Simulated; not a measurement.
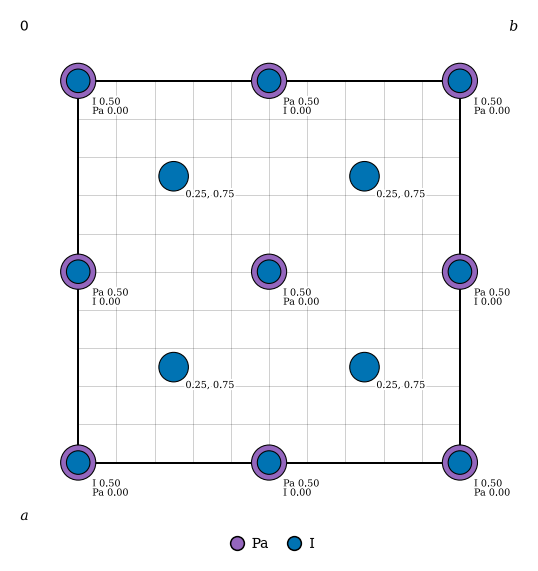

Plan of a unit cell projected along c (a down the page, b across); the numbers are heights as fractions of c, and atoms on the cell's edges are repeated. The grid marks tenths of a and b. Source: the input geometry of an electronic-structure calculation (not necessarily at equilibrium); the starting structure was generated, so it need not be a known form of this composition. All values are computed from the atomic coordinates in the standard setting (tolerance 0.002 Å).

a = 8.100 Å, b = 8.100 Å, c = 8.100 Å, α = 90.00°, β = 90.00°, γ = 90.00°.

**What does the cell contain?**

4 Pa, 12 I: PaI3, Z = 4.

**Which space group?**

Fm-3m (No. 225), face-centred cubic.

**Give the independent sites, coordinates to two places.**

| atom | site | symmetry | x | y | z |
| --- | --- | --- | --- | --- | --- |
| Pa | 4a | m-3m | 0.00 | 0.00 | 0.00 |
| I | 4b | m-3m | 0.50 | 0.00 | 0.00 |
| I | 8c | -43m | 0.25 | 0.75 | 0.75 |

Run time: the run behind this (4 atoms in its input, 3 SCF iterations) took 57 s of wall time on 2 threads (processor not recorded). The program was a development build.
